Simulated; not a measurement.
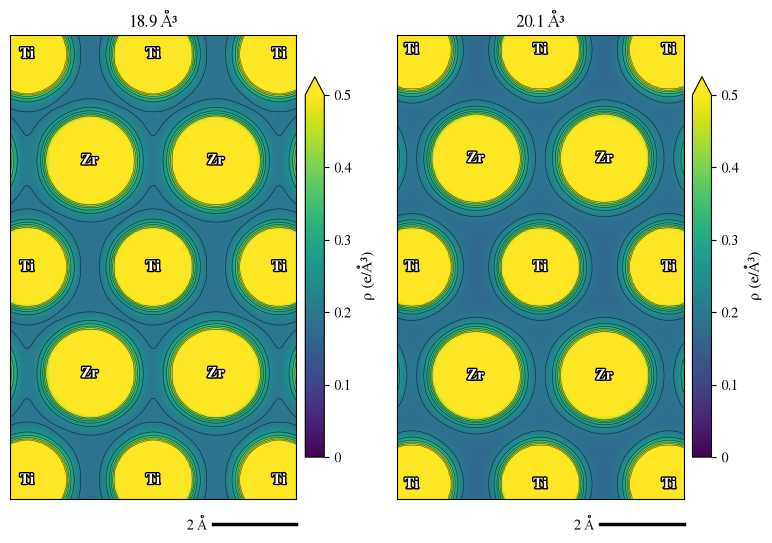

ZrTi. The valence electron density of cells scaled evenly to different volumes (given per atom above each panel), on the (011) plane of each (indices in the axes of the cell below), at one length scale and on one colour scale.

Computed without spin polarisation.

Computed with DFT, PBEsol, PAW with the program's default frozen-core files, scalar-relativistic.

In a PAW calculation such maps are meaningful between the atoms, not at the nuclei.

The largest cell:

```
Ti Zr
1.0
     3.08852    0.00000    0.00000
     0.00000    3.08852    0.00000
     0.00000    0.00000    4.20729
Ti Zr
1 1
Cartesian
  0.0000 0.0000 0.0000
  1.5443 1.5443 2.1036
```

| volume (Å³/atom) | Zr–Ti contact in the plane (Å) | ρ at its midpoint (e/Å³) | pressure (GPa) | 
| --- | --- | --- | --- |
| 18.90 | 2.972 | 0.200 | 3.3 | 
| 19.48 | 3.003 | ? | ? | 
| 20.07 | 3.032 | 0.185 | −2.9 | 

> Estimate the missing row, and compare with the calculation.

Over the known rows ln ρ falls by 1.30 per Å of Zr–Ti distance (the line through the two), which gives 0.192 e/Å³ at 3.003 Å; the calculation gives 0.192 e/Å³. For the pressure, a straight line in volume between the neighbouring rows gives 0.2 GPa; the calculation gives 0.0.

Run times: 3 timed runs behind this (inputs of 2 atoms) needed 14 to 28 s of wall time each, on one thread of AMD EPYC (Zen 3). Launch command: `dft run input.yaml --threads 1 --pin off --max-ram 2048MiB --backend cpu --events-out ev --progress --plain --runs-dir out`. The hosts were shared with other jobs. The program was a development build.
